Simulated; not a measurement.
**Geometry relaxation, with input and output: SrWO₄ (part 1 of 2)**

SrWO₄ (6 atoms in the cell), computed with DFT, r2SCAN+rVV10, plane waves, PAW, no spin polarisation.

The structure was built on a prototype by a generator; it need not be a known phase. The geometry comes from this level: PBEsol. Figures and captions count atoms from 1; the log counts them from 0 in places.

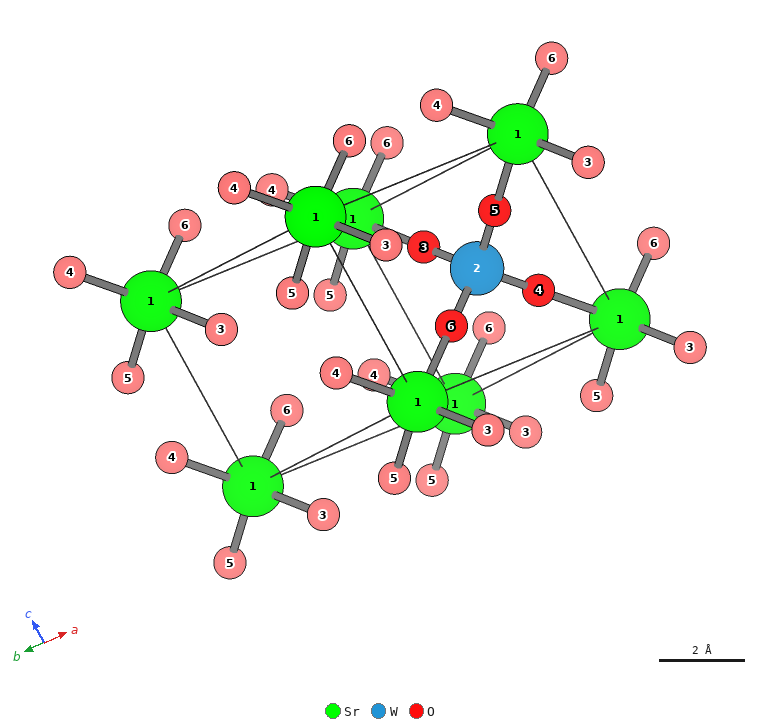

*The starting structure (ball-and-stick view of the cell of the calculation, seen at an oblique angle; neighbours outside the cell are drawn fainter; atoms are numbered from 1 in the order of the input). An atom can appear more than once, as a periodic image.*

Near neighbours in the periodic cell (some may lie outside the picture): Sr has 4 O at 2.36 Å; W has 4 O at 1.78 Å; O has 1 Sr at 2.36 Å and 1 W at 1.78 Å.

Key numbers:

```tsv
quantity	value
outcome	converged
space group (tolerance 0.01 Å)	I-4m2 (119) → F-43m (216)
electrons treated	48
free energy	−16226.4710 eV
Fermi energy	0.838 eV
gap on the k-point mesh	5.39 eV
pressure	0.01 GPa
final volume	219.58 Å³
largest force (length of the vector) at the end	0.001 eV/Å
final cell	a = 6.772 Å, b = 6.772 Å, c = 6.772 Å, α = 120.02°, β = 120.02°, γ = 89.96°
hardware	2 threads of Arm Neoverse V2, 24 GiB of memory available, shared host
wall time	3.1 min (CPU time 6.1 min)
peak memory	1.4 GiB
```

Notes:

The program warns: the exchange-correlation potential is rough where the density is thin. Spin–orbit coupling is left out, which matters for W.

Input file:
```yaml
crystal:
  lattice:
    - [-3.3671936866, 3.3671936866, 4.8031775168]
    - [3.3671936866, -3.3671936866, 4.8031775168]
    - [3.3671936866, 3.3671936866, -4.8031775168]
  atoms:
    - { symbol: Sr, position: [0.0, 0.0, 0.0] }
    - { symbol: W, position: [0.75, 0.25, 0.5] }
    - { symbol: O, position: [-0.1428841096, 0.5726188653, 0.7157417906] }
    - { symbol: O, position: [0.8568770747, 0.1413740998, 0.2842582094] }
    - { symbol: O, position: [0.8586259002, 1.1428841096, 0.7155029749] }
    - { symbol: O, position: [0.4273811347, 0.1431229253, 0.2844970251] }
kpoints:
  mp_grid: { grid: [6, 6, 6] }
hamiltonian:
  xc: r2scan
  dispersion: rvv10
scf:
  occupations: { method: fermi_dirac, width: 0.03 }
relax:
  f_tol: 0.01
  cell: {}
  max_steps: 120
output:
  write_density: true
  write_potential: true
  elf: true
  volumetric_format: npy
```

Launch command:
```bash
dft run input.yaml --threads 2 --pin off --max-ram 2211MiB --backend cpu --events-out ev --progress --plain --runs-dir out
```

The program's output:
```
Engine: dft, aarch64-unknown-linux-gnu
Pseudopotentials: kind: paw
Pseudopotential: Sr, paw, valence charge 10, recommended cutoff 500 eV (meta_gga), Sr.paw
Pseudopotential: W, paw, valence charge 14, recommended cutoff 500 eV (meta_gga), W.paw
Pseudopotential: O, paw, valence charge 6, recommended cutoff 500 eV (meta_gga), O.paw
Functional definition: r2SCAN+rVV10
  parameter k0 = 0.174
  parameter k1 = 0.065
  parameter a1 = 4.9479
  exchange = r2scan_x(k0 = k0, k1 = k1, a1 = a1)
  correlation = r2scan_c + rvv10(11.95, 0.0093)
Crystal: 6 atoms, lattice volume = 217.834 Å³
Basis set: ecut = 500 eV, 5577 PW (Γ), exchange–correlation on 240×240×240 points (64 copies of the dense FFT grid, shifted against one another)
Bands: 30, of which v1, the nominal top of the filled ones, is band 24 counted from 1 (23 counted from 0)
Symmetry: 4 space group operations
Space group: I-4 (ITA 82), of the structure as read, at distance tolerance 6.0e-5 Å
k-points: 36 of 216 (time reversal used)
Non-local potential: Sr, projectors of the file, l = 0: 3, l = 1: 2, l = 2: 2
Non-local potential: W, projectors of the file, l = 0: 3, l = 1: 2, l = 2: 2, l = 3: 1
Non-local potential: O, projectors of the file, l = 0: 2, l = 1: 2, l = 2: 1
PAW form: soft (Blöchl's): semilocal exchange-correlation on the pseudo side does not see the compensation charge
rVV10 density: all electrons in the spheres
PAW frozen core: Sr, regenerated for the run's functional (the file was generated under x = pbe(κ = 0.804, μ = 0.2195149727645171), c = pbe(β = 0.06672455060314922))
PAW frozen core: W, regenerated for the run's functional (the file was generated under x = pbe(κ = 0.804, μ = 0.2195149727645171), c = pbe(β = 0.06672455060314922))
PAW frozen core: O, regenerated for the run's functional (the file was generated under x = pbe(κ = 0.804, μ = 0.2195149727645171), c = pbe(β = 0.06672455060314922))
PAW one-centre angular grid: Sr, 302 points (default); XC on 160 Gauss nodes
PAW one-centre angular grid: W, 590 points (default); XC on 160 Gauss nodes
PAW one-centre angular grid: O, 302 points (default); XC on 160 Gauss nodes
Initial density: superposition of atomic densities (neutral atoms: chi_scale 0, normalization atom), corrected by the library's trained network
Initial wavefunctions: pseudopotential atomic-orbital guess
Functional: x = r2scan, c = r2scan + rvv10(b = 11.95, C = 0.0093); τ floored in thin density (d = 2e-4 eV/Å³)
SCF iter   1: F=—  HF=-16226.340497 eV  |F-HF|=—  |Δ(HF+E_count)|=         —  Δρ=5.81e-3  dr2=8.31e-2  dr2_τ=4.04e-1  ethr=1.77e-3  ⟨swp⟩=8.5  Hψ=5897  notcnv=0
preconditioner: auto → Resta (q_TF=auto, 2.120 Å⁻¹)  ε∞=2.3  [insulator: Δε(μ)=5.688 eV  Ē_g=13.687 eV  σ=0.030 eV  W_gap=1.00  n_scr=26 (ndim 8)  ℏωp=15.5 eV  f_vac=0.511  D(μ)=0.00/eV (n_scr^D=0)  ε∞_Penn≈2.3  vacuum switching on, ρ_ref=1.4e-2 e/Å³]
SCF iter   2: F=—  HF=-16226.461328 eV  |F-HF|=—  |Δ(HF+E_count)|=   1.21e-1  Δρ=3.94e-3  dr2=1.58e-2  dr2_τ=7.31e-3  ethr=1.73e-4  ⟨swp⟩=3.1  Hψ=2360  notcnv=0  defer=63
SCF iter   3: F=—  HF=-16226.463554 eV  |F-HF|=—  |Δ(HF+E_count)|=   2.23e-3  Δρ=1.71e-3  dr2=4.61e-3  dr2_τ=4.09e-4  ethr=3.29e-5  ⟨swp⟩=3.2  Hψ=1696  notcnv=0  defer=64
SCF iter   4: F=—  HF=-16226.465893 eV  |F-HF|=—  |Δ(HF+E_count)|=   2.34e-3  Δρ=6.12e-4  dr2=8.70e-4  dr2_τ=1.49e-4  ethr=9.61e-6  ⟨swp⟩=3.4  Hψ=1702  notcnv=0  defer=63
SCF iter   5: F=—  HF=-16226.466370 eV  |F-HF|=—  |Δ(HF+E_count)|=   4.77e-4  Δρ=1.52e-4  dr2=1.02e-4  dr2_τ=4.90e-6  ethr=1.81e-6  ⟨swp⟩=3.4  Hψ=1748  notcnv=0  defer=63
SCF iter   6: F=—  HF=-16226.466425 eV  |F-HF|=—  |Δ(HF+E_count)|=   5.52e-5  Δρ=4.78e-5  dr2=8.45e-6  dr2_τ=7.66e-7  ethr=2.14e-7  ⟨swp⟩=3.4  Hψ=2044  notcnv=0  defer=63
SCF iter   7: F=—  HF=-16226.466331 eV  |F-HF|=—  |Δ(HF+E_count)|=   9.43e-5  Δρ=1.24e-5  dr2=5.04e-7  dr2_τ=7.75e-9  ethr=1.76e-8  ⟨swp⟩=2.1  Hψ=1454  notcnv=0  defer=63
SCF iter   8: F=-16226.466331 eV  HF=-16226.466331 eV  |F-HF|=4.94e-9  |Δ(HF+E_count)|=   1.26e-7  Δρ=1.88e-6  dr2=1.02e-8  dr2_τ=5.01e-10  ethr=2.08e-10  ⟨swp⟩=10.0  Hψ=7777  notcnv=0
SCF 1 converged in 8 iterations: F = -16226.466331 eV  dr2 = 1.02e-8
  greatest PAW one-centre occupation: 0.999 electrons in one spin orbital (limit 2), on the W atom at site 1 (counted from 0), in its partial waves of l = 0
relax step   1: F+E_penalty+E_count = -16226.46633101 eV  Δ(F+E_penalty+E_count) = +0.000e0 eV  max|allowed force component| = 2.345e-1 eV/Å  Δτ_max = 0.0000 Å  P = -0.061 GPa  Ω = 217.834 Å³  (8 SCF iters, dr2 threshold 1.00e-7 eV, accepted)
Crystal: 6 atoms, lattice volume = 220.254 Å³
Basis set: ecut = 500 eV, 5625 PW (Γ), exchange–correlation on 240×240×240 points (64 copies of the dense FFT grid, shifted against one another)
rVV10 density: all electrons in the spheres
Initial density: handed on by an earlier stage of this run
Initial wavefunctions: those handed on with the density
iter 1 solved again at ethr=1.50e-5 eV; its pass at ethr=3.10e-3 eV (dr2=7.21e-3 eV) is discarded
SCF iter   1: F=—  HF=-16226.462487 eV  |F-HF|=—  |Δ(HF+E_count)|=         —  Δρ=1.11e-3  dr2=7.79e-3  dr2_τ=2.39e-2  ethr=1.50e-5  ⟨swp⟩=2.4  Hψ=5577  notcnv=0
preconditioner: auto → Resta (q_TF=auto, 2.116 Å⁻¹)  ε∞=2.3  [insulator: Δε(μ)=5.440 eV  Ē_g=13.589 eV  σ=0.030 eV  W_gap=1.00  n_scr=26 (ndim 8)  ℏωp=15.4 eV  f_vac=0.525  D(μ)=0.00/eV (n_scr^D=0)  ε∞_Penn≈2.3  vacuum switching on, ρ_ref=1.3e-2 e/Å³]
SCF iter   2: F=—  HF=-16226.470143 eV  |F-HF|=—  |Δ(HF+E_count)|=   7.66e-3  Δρ=6.47e-4  dr2=9.49e-4  dr2_τ=3.47e-4  ethr=1.50e-5  ⟨swp⟩=3.2  Hψ=1994  notcnv=0
SCF iter   3: F=—  HF=-16226.470085 eV  |F-HF|=—  |Δ(HF+E_count)|=   5.75e-5  Δρ=3.25e-4  dr2=3.59e-4  dr2_τ=5.35e-5  ethr=1.98e-6  ⟨swp⟩=2.4  Hψ=1809  notcnv=0
SCF iter   4: F=—  HF=-16226.469963 eV  |F-HF|=—  |Δ(HF+E_count)|=   1.23e-4  Δρ=1.16e-4  dr2=3.54e-5  dr2_τ=3.65e-6  ethr=7.48e-7  ⟨swp⟩=2.1  Hψ=1632  notcnv=0  defer=1
SCF iter   5: F=—  HF=-16226.469975 eV  |F-HF|=—  |Δ(HF+E_count)|=   1.27e-5  Δρ=2.97e-5  dr2=2.29e-6  dr2_τ=2.13e-7  ethr=7.37e-8  ⟨swp⟩=2.2  Hψ=1629  notcnv=0  defer=1
SCF iter   6: F=-16226.469978 eV  HF=-16226.469978 eV  |F-HF|=8.92e-8  |Δ(HF+E_count)|=   3.03e-6  Δρ=5.89e-6  dr2=9.56e-8  dr2_τ=1.13e-8  ethr=1.25e-9  ⟨swp⟩=10.6  Hψ=8239  notcnv=0
SCF 2 converged in 6 iterations: F = -16226.469978 eV  dr2 = 9.56e-8
relax step   2: F+E_penalty+E_count = -16226.46997846 eV  Δ(F+E_penalty+E_count) = -3.647e-3 eV  max|allowed force component| = 5.823e-2 eV/Å  Δτ_max = 0.0109 Å  P = -0.008 GPa  Ω = 220.254 Å³  energy of the carried Pulay correction = -5.048e-4 eV  (6 SCF iters, dr2 threshold 6.00e-7 eV, accepted)
Crystal: 6 atoms, lattice volume = 219.670 Å³
Basis set: ecut = 500 eV, 5601 PW (Γ), exchange–correlation on 240×240×240 points (64 copies of the dense FFT grid, shifted against one another)
rVV10 density: all electrons in the spheres
iter 1 solved again at ethr=7.93e-7 eV; its pass at ethr=3.10e-3 eV (dr2=3.81e-4 eV) is discarded
SCF iter   1: F=—  HF=-16226.470292 eV  |F-HF|=—  |Δ(HF+E_count)|=         —  Δρ=2.54e-4  dr2=3.96e-4  dr2_τ=1.24e-3  ethr=7.93e-7  ⟨swp⟩=2.1  Hψ=5529  notcnv=0
preconditioner: auto → Resta (q_TF=auto, 2.117 Å⁻¹)  ε∞=2.3  [insulator: Δε(μ)=5.382 eV  Ē_g=13.603 eV  σ=0.030 eV  W_gap=1.00  n_scr=26 (ndim 8)  ℏωp=15.4 eV  f_vac=0.523  D(μ)=0.00/eV (n_scr^D=0)  ε∞_Penn≈2.3  vacuum switching on, ρ_ref=1.3e-2 e/Å³]
SCF iter   2: F=—  HF=-16226.470589 eV  |F-HF|=—  |Δ(HF+E_count)|=   2.98e-4  Δρ=1.57e-4  dr2=5.51e-5  dr2_τ=1.87e-5  ethr=7.93e-7  ⟨swp⟩=2.0  Hψ=1772  notcnv=0
SCF iter   3: F=—  HF=-16226.470486 eV  |F-HF|=—  |Δ(HF+E_count)|=   1.03e-4  Δρ=7.63e-5  dr2=2.03e-5  dr2_τ=2.85e-6  ethr=1.15e-7  ⟨swp⟩=2.1  Hψ=1623  notcnv=0
SCF iter   4: F=—  HF=-16226.470485 eV  |F-HF|=—  |Δ(HF+E_count)|=   1.70e-6  Δρ=2.56e-5  dr2=1.73e-6  dr2_τ=1.74e-7  ethr=4.22e-8  ⟨swp⟩=2.0  Hψ=1503  notcnv=0
SCF iter   5: F=-16226.470485 eV  HF=-16226.470485 eV  |F-HF|=1.20e-7  |Δ(HF+E_count)|=   6.44e-7  Δρ=6.93e-6  dr2=1.21e-7  dr2_τ=1.24e-8  ethr=4.42e-10  ⟨swp⟩=8.9  Hψ=8586  notcnv=0
SCF 3 converged in 5 iterations: F = -16226.470485 eV  dr2 = 1.21e-7
relax step   3: F+E_penalty+E_count = -16226.47048548 eV  Δ(F+E_penalty+E_count) = -5.070e-4 eV  max|allowed force component| = 6.604e-4 eV/Å  Δτ_max = 0.0024 Å  P = -0.005 GPa  Ω = 219.670 Å³  energy of the carried Pulay correction = -3.834e-4 eV  (5 SCF iters, dr2 threshold 2.12e-7 eV, accepted)
Crystal: 6 atoms, lattice volume = 219.629 Å³
rVV10 density: all electrons in the spheres
iter 1 solved again at ethr=1.25e-8 eV; its pass at ethr=3.10e-3 eV (dr2=5.98e-6 eV) is discarded
SCF iter   1: F=—  HF=-16226.470571 eV  |F-HF|=—  |Δ(HF+E_count)|=         —  Δρ=4.63e-5  dr2=3.80e-6  dr2_τ=1.10e-4  ethr=1.25e-8  ⟨swp⟩=3.0  Hψ=6319  notcnv=0
preconditioner: auto → Resta (q_TF=auto, 2.117 Å⁻¹)  ε∞=2.3  [insulator: Δε(μ)=5.391 eV  Ē_g=13.598 eV  σ=0.030 eV  W_gap=1.00  n_scr=26 (ndim 8)  ℏωp=15.4 eV  f_vac=0.523  D(μ)=0.00/eV (n_scr^D=0)  ε∞_Penn≈2.3  vacuum switching on, ρ_ref=1.3e-2 e/Å³]
SCF iter   2: F=—  HF=-16226.470517 eV  |F-HF|=—  |Δ(HF+E_count)|=   5.38e-5  Δρ=2.62e-5  dr2=1.22e-6  dr2_τ=1.55e-7  ethr=7.91e-9  ⟨swp⟩=2.0  Hψ=1908  notcnv=0
SCF iter   3: F=—  HF=-16226.470517 eV  |F-HF|=—  |Δ(HF+E_count)|=   4.16e-7  Δρ=1.32e-5  dr2=3.75e-7  dr2_τ=4.58e-8  ethr=2.54e-9  ⟨swp⟩=2.0  Hψ=1427  notcnv=0
SCF iter   4: F=—  HF=-16226.470518 eV  |F-HF|=—  |Δ(HF+E_count)|=   1.81e-7  Δρ=6.71e-6  dr2=8.17e-8  dr2_τ=1.06e-8  ethr=7.82e-10  ⟨swp⟩=2.0  Hψ=1760  notcnv=0
SCF iter   5: F=—  HF=-16226.470518 eV  |F-HF|=—  |Δ(HF+E_count)|=   1.86e-9  Δρ=1.96e-6  dr2=4.47e-9  dr2_τ=3.67e-10  ethr=1.70e-10  ⟨swp⟩=2.0  Hψ=1438  notcnv=0
SCF iter   6: F=—  HF=-16226.470518 eV  |F-HF|=—  |Δ(HF+E_count)|=   5.40e-9  Δρ=2.47e-7  dr2=7.48e-11  dr2_τ=1.06e-11  ethr=9.31e-12  ⟨swp⟩=2.0  Hψ=1707  notcnv=0
SCF iter   7: F=-16226.470518 eV  HF=-16226.470518 eV  |F-HF|=7.28e-12  |Δ(HF+E_count)|=  1.64e-10  Δρ=4.34e-8  dr2=3.08e-12  dr2_τ=2.61e-13  ethr=1.00e-12  ⟨swp⟩=7.0  Hψ=5580  notcnv=0
SCF 4 converged in 7 iterations: F = -16226.470518 eV  dr2 = 3.08e-12
relax step   4: F+E_penalty+E_count = -16226.47051754 eV  Δ(F+E_penalty+E_count) = -3.205e-5 eV  max|allowed force component| = 1.767e-3 eV/Å  Δτ_max = 0.0007 Å  P = -0.000 GPa  Ω = 219.629 Å³  energy of the carried Pulay correction = -3.750e-4 eV  (7 SCF iters, accepted)
Crystal: 6 atoms, lattice volume = 219.578 Å³
rVV10 density: all electrons in the spheres
iter 1 solved again at ethr=2.80e-7 eV; its pass at ethr=3.10e-3 eV (dr2=1.34e-4 eV) is discarded
SCF iter   1: F=—  HF=-16226.469517 eV  |F-HF|=—  |Δ(HF+E_count)|=         —  Δρ=2.37e-4  dr2=6.63e-5  dr2_τ=3.39e-3  ethr=2.80e-7  ⟨swp⟩=3.1  Hψ=6512  notcnv=0
preconditioner: auto → Resta (q_TF=auto, 2.118 Å⁻¹)  ε∞=2.3  [insulator: Δε(μ)=5.393 eV  Ē_g=13.599 eV  σ=0.030 eV  W_gap=1.00  n_scr=26 (ndim 8)  ℏωp=15.4 eV  f_vac=0.522  D(μ)=0.00/eV (n_scr^D=0)  ε∞_Penn≈2.3  vacuum switching on, ρ_ref=1.3e-2 e/Å³]
SCF iter   2: F=—  HF=-16226.470679 eV  |F-HF|=—  |Δ(HF+E_count)|=   1.16e-3  Δρ=1.30e-4  dr2=2.70e-5  dr2_τ=2.28e-6  ethr=1.38e-7  ⟨swp⟩=2.1  Hψ=2118  notcnv=0
SCF iter   3: F=—  HF=-16226.470691 eV  |F-HF|=—  |Δ(HF+E_count)|=   1.17e-5  Δρ=5.67e-5  dr2=4.69e-6  dr2_τ=9.69e-7  ethr=5.61e-8  ⟨swp⟩=2.0  Hψ=1522  notcnv=0
SCF iter   4: F=—  HF=-16226.470595 eV  |F-HF|=—  |Δ(HF+E_count)|=   9.62e-5  Δρ=3.55e-5  dr2=2.58e-6  dr2_τ=3.53e-7  ethr=9.78e-9  ⟨swp⟩=2.0  Hψ=1764  notcnv=0
SCF iter   5: F=—  HF=-16226.470594 eV  |F-HF|=—  |Δ(HF+E_count)|=   1.72e-7  Δρ=1.55e-5  dr2=2.58e-7  dr2_τ=2.40e-8  ethr=5.38e-9  ⟨swp⟩=2.0  Hψ=1403  notcnv=0
SCF iter   6: F=—  HF=-16226.470595 eV  |F-HF|=—  |Δ(HF+E_count)|=   2.07e-7  Δρ=1.80e-6  dr2=4.31e-9  dr2_τ=9.93e-10  ethr=5.37e-10  ⟨swp⟩=2.0  Hψ=1746  notcnv=0
SCF iter   7: F=—  HF=-16226.470595 eV  |F-HF|=—  |Δ(HF+E_count)|=   5.43e-9  Δρ=4.71e-7  dr2=3.02e-10  dr2_τ=7.49e-11  ethr=8.99e-12  ⟨swp⟩=2.0  Hψ=1834  notcnv=0
SCF iter   8: F=-16226.470595 eV  HF=-16226.470595 eV  |F-HF|=4.00e-11  |Δ(HF+E_count)|=  4.18e-10  Δρ=1.09e-7  dr2=1.63e-11  dr2_τ=1.71e-12  ethr=1.00e-12  ⟨swp⟩=7.0  Hψ=5782  notcnv=0
SCF 5 converged in 8 iterations: F = -16226.470595 eV  dr2 = 1.63e-11
relax step   5: F+E_penalty+E_count = -16226.47059464 eV  Δ(F+E_penalty+E_count) = -7.710e-5 eV  max|allowed force component| = 6.219e-4 eV/Å  Δτ_max = 0.0040 Å  P = +0.010 GPa  Ω = 219.578 Å³  energy of the carried Pulay correction = -3.643e-4 eV  (8 SCF iters, accepted)
rVV10 density: all electrons in the spheres
Initial wavefunctions: pseudopotential atomic-orbital guess (no wavefunctions were taken with the density)
iter 1 solved again at ethr=9.23e-7 eV; its pass at ethr=3.10e-3 eV (dr2=4.43e-4 eV) is discarded
SCF iter   1: F=—  HF=-16226.471029 eV  |F-HF|=—  |Δ(HF+E_count)|=         —  Δρ=2.09e-5  dr2=9.32e-8  dr2_τ=6.12e-7  ethr=9.23e-7  ⟨swp⟩=4.0  Hψ=8788  notcnv=0
eigensolver tolerance schedule: the retry pair's looser diagonalisation over-reported the residual by 4748.60 of it (diagonalisation noise at an unbounded share of the residual, at the tolerance the schedule requests for it); recorded, not acted on — ethr = c·dr2/N_el stays at c = 1.0e-1
preconditioner: auto → Resta (q_TF=auto, 2.118 Å⁻¹)  ε∞=2.3  [insulator: Δε(μ)=5.392 eV  Ē_g=13.599 eV  σ=0.030 eV  W_gap=1.00  n_scr=26 (ndim 8)  ℏωp=15.4 eV  f_vac=0.522  D(μ)=0.00/eV (n_scr^D=0)  ε∞_Penn≈2.3  vacuum switching on, ρ_ref=1.3e-2 e/Å³]
SCF iter   2: F=—  HF=-16226.470950 eV  |F-HF|=—  |Δ(HF+E_count)|=   7.86e-5  Δρ=1.09e-5  dr2=4.33e-8  dr2_τ=7.28e-8  ethr=1.94e-10  ⟨swp⟩=3.7  Hψ=2878  notcnv=0
SCF iter   3: F=—  HF=-16226.470951 eV  |F-HF|=—  |Δ(HF+E_count)|=   1.12e-6  Δρ=5.08e-6  dr2=1.85e-8  dr2_τ=1.54e-8  ethr=9.01e-11  ⟨swp⟩=2.0  Hψ=1764  notcnv=0
SCF iter   4: F=—  HF=-16226.470952 eV  |F-HF|=—  |Δ(HF+E_count)|=   2.08e-7  Δρ=7.01e-7  dr2=8.16e-10  dr2_τ=2.27e-10  ethr=3.86e-11  ⟨swp⟩=2.0  Hψ=1352  notcnv=0
SCF iter   5: F=-16226.470952 eV  HF=-16226.470952 eV  |F-HF|=3.09e-11  |Δ(HF+E_count)|=  7.09e-11  Δρ=1.56e-7  dr2=3.05e-11  dr2_τ=7.52e-12  ethr=1.00e-12  ⟨swp⟩=7.0  Hψ=6432  notcnv=0
SCF 6 converged in 5 iterations: F = -16226.470952 eV  dr2 = 3.05e-11
relax step   6: F+E_penalty+E_count = -16226.47095161 eV  Δ(F+E_penalty+E_count) = -3.570e-4 eV  max|allowed force component| = 6.960e-4 eV/Å  Δτ_max = 0.0000 Å  P = +0.009 GPa  Ω = 219.578 Å³  stress off target by 1.03e-2 GPa  SCF on the basis re-selected at this cell (its energy is not comparable with the rows above)  (5 SCF iters)
```

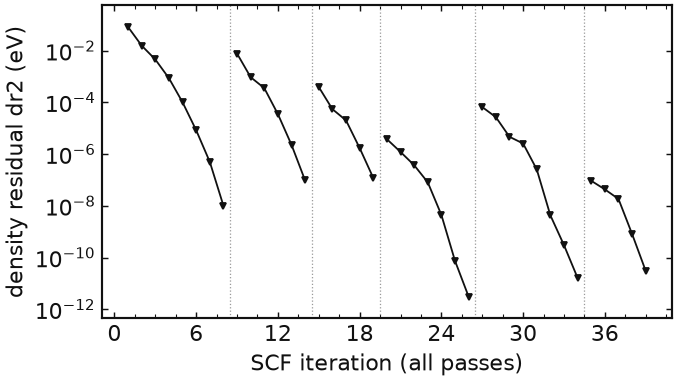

*Convergence of the self-consistent field: density residual dr2 against the SCF iteration. The dotted lines part the SCF passes of the relaxation: geometry steps, rejected trials and re-solves on a re-selected basis.*

The 6 passes take 5 to 8 iterations each, 39 in all.

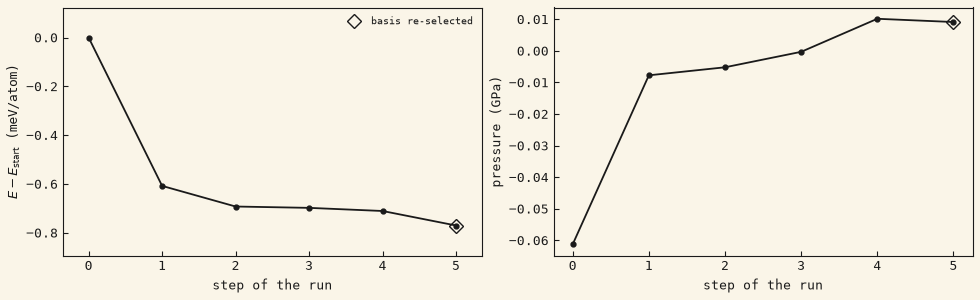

*Progress of the relaxation, step by step (the first geometry is step 0 here and step 1 in the log).*

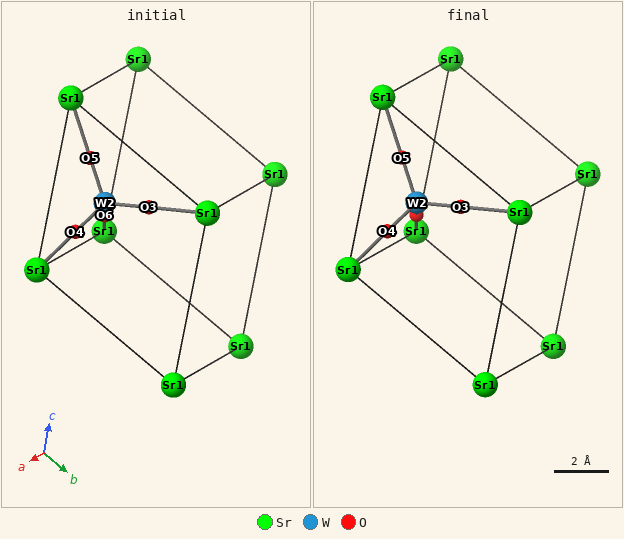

*Before (left) and after (right) the relaxation, at one scale (ball-and-stick view of the cell of the calculation, seen slightly off an axis).*

After 4 geometry steps the energy has fallen by 0.7 meV per atom. Largest force component: 0.23 eV/Å at the start, 0.0007 eV/Å at the end. Pressure: −0.06 GPa at the start and 0.01 GPa at the end. The largest moves relative to the cell, 0.010 Å, are those of O3, O4, O5 and O6. W and Sr stay in place. The volume changes by +0.8 %, with a = b = c 6.764 → 6.772 Å (+0.1 %), α 120.3° → 120.0°, β 120.3° → 120.0°, γ 89.5° → 90.0°. Among the contacts that change: Sr1–O3 2.357 → 2.371 Å. The space group (tolerance 0.01 Å) goes from I-4m2 (No. 119) to F-43m (No. 216). A last SCF at the same geometry on a re-selected plane-wave basis shifts the energy by −0.1 meV per atom. (Atoms are counted from 1 in the order of the input.)
